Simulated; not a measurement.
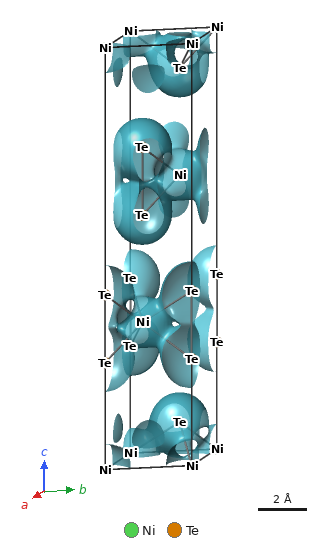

Figure. NiTe$_{2}$. Isosurface of the valence electron density at 0.3 e/Å³ (cyan), seen slightly off an axis. Sticks mark near contacts.

Space group R3m; started from the 3R (MoS2) bulk prototype, which need not be the ambient phase; not relaxed (largest force 0.4 eV/Å); computed pressure about 2 GPa in this cell; computed without spin polarisation.

These are results of DFT, PBE, plane waves, PAW, not measurements.

```
CELL_PARAMETERS angstrom
3.71571 0.00000 0.00000
-1.85786 3.21790 0.00000
0.00000 0.00000 17.97143
ATOMIC_POSITIONS crystal
Ni 0.66667 0.33333 0.33294
Ni 0.33333 0.66667 0.66627
Ni 0.00000 0.00000 0.99961
Te 0.33333 0.66667 0.08054
Te 0.00000 0.00000 0.41388
Te 0.66667 0.33333 0.74721
Te 0.00000 0.00000 0.25318
Te 0.66667 0.33333 0.58652
Te 0.33333 0.66667 0.91985
```

Question: What does this surface tell about the bonding?

Answer: At this value the density is joined into sheets; it holds about 90 % of the electrons treated as valence (semicore included). It bridges the shortest Ni–Te (2.58 Å) and Te–Te (2.89 Å) contacts, where the density stays above the isovalue. On the grid the lowest density along these lines, outside the cores, is 0.41 e/Å³ (Ni–Te, 2.58 Å) and 0.34 e/Å³ (Te–Te, 2.89 Å).

Time and hardware: the PBE band structure behind this (3 atoms in its input) needed 22 s of wall time on 2 threads of Intel Xeon at 2.5 GHz (Skylake/Cascade Lake), with a peak memory of 0.46 GiB. Launch command: `dft run input.yaml --threads 2 --pin off --max-ram 2211MiB --backend cpu --events-out ev --progress --plain --runs-dir out`. The host was shared, and the program was a development build.
